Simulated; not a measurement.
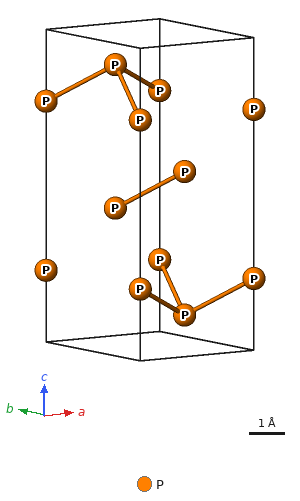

Lattice vibrations of solid P (a generated structure), space group R-3m (No. 166), at the zone centre. A ball-and-stick model of the conventional cell (3 times the calculation's cell), seen from a free direction. Lengths and directions refer to the drawn axes.

Theory: DFT PBE, scalar-relativistic, plane waves, PAW.

Input
```yaml
crystal:
  lattice:
    - [1.7376899457, 1.0032557579, 3.073457101]
    - [-1.7376899457, 1.0032557579, 3.073457101]
    - [0.0, -2.0065115159, 3.073457101]
  atoms:
    - { symbol: P, position: [0.7704538383, 0.7704538383, 0.7704538383] }
    - { symbol: P, position: [0.2295461617, 0.2295461617, 0.2295461617] }
basis:
  ecutwfc: 420
kpoints:
  mp_grid: { grid: [21, 21, 21] }
hamiltonian:
  xc: pbe
scf:
  occupations: { method: fermi_dirac, width: 0.15 }
output:
  eigenvalues: true
phonons:
  method: dfpt
  eigenvectors: true
```

Run as
```bash
dft run input.yaml --threads 1 --pin off --max-ram 2048MiB --backend cpu --events-out ev --progress --plain --runs-dir out
```

The frequencies depend somewhat on the k-mesh and the smearing.

Q: List the optical modes.

A: The calculation's cell holds 2 atoms, so there are 3 optical modes, in 2 levels. The optical modes span E_g + A₁g. No level is unstable.

```
level  symmetry  frequency (cm⁻¹)      activity
    1       E_g               263  Raman-active
    2       A₁g               372  Raman-active
```

The modes drawn as arrows (one member of each degenerate set):

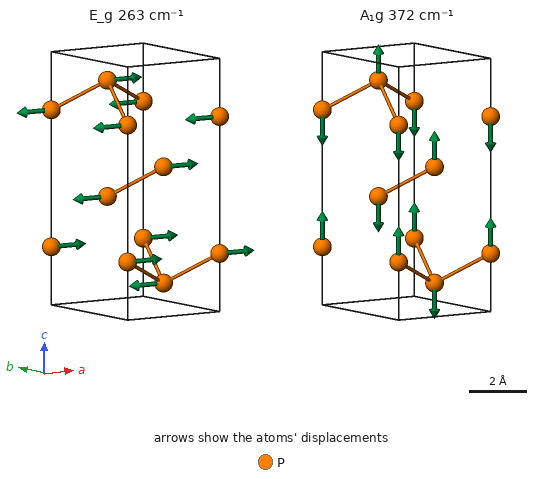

Timing: the PBE phonon run behind this took 3.3 min (wall time) on one thread of Arm Neoverse V2, with a peak memory of 1.8 GiB. The host was shared, and the program was a development build.
